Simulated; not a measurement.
System: Ru.

```cif
data_structure
_symmetry_space_group_name_H-M 'P 1'
_symmetry_Int_Tables_number 1
_cell_length_a 2.7746
_cell_length_b 2.7748
_cell_length_c 4.3722
_cell_angle_alpha 89.989
_cell_angle_beta 90.021
_cell_angle_gamma 119.998
_cell_volume 29.15
loop_
_atom_site_label
_atom_site_type_symbol
_atom_site_fract_x
_atom_site_fract_y
_atom_site_fract_z
_atom_site_occupancy
Ru1 Ru 0.33311 0.66689 0.75000 1
Ru2 Ru 0.66622 0.33311 0.25000 1
```

Space group P6₃/mmc (the run itself found C2/c); set up as Ru, beta-Sn type; a generated structure, not necessarily the stable one; changed on purpose from its base cell (volume × 1.08); computed pressure about −22 GPa in this cell; the program warned that a starting moment wasn't kept; spin-polarised, but the moments vanished.

Computed with DFT, r2SCAN, plane waves (500 eV) with PAW, scalar-relativistic.

Question: Predict the valence pseudo-density and electron localisation function between the atoms.

Answer: Ru–Ru (2.77 Å): ρ is about 0.34 e/Å³ halfway; the ELF is about 0.30 at the midpoint: no shared electron pair shows on this line.

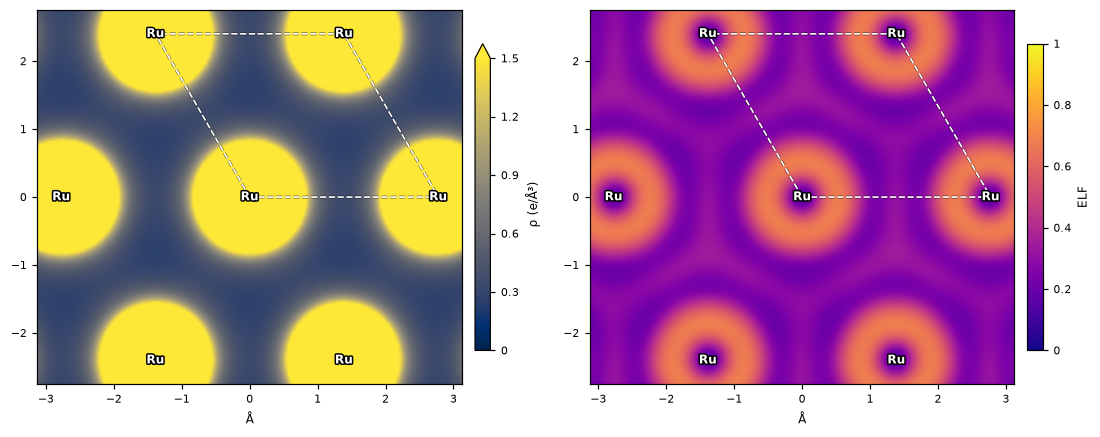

Computed valence pseudo-density and electron localisation function on the (001) plane of the conventional cell, in this order. 

In a PAW calculation such maps are meaningful between the atoms, not at the nuclei.

Timing: a run of the r2SCAN equation of state behind this (2 atoms in its input) took 2.5 min of wall time on 2 threads of Arm Neoverse V1, with a peak memory of 0.94 GiB. The command was `dft run input.yaml --threads 2 --pin off --max-ram 6144MiB --backend cpu --events-out ev --progress --plain --runs-dir out`. The host was shared, and the program was a development build.
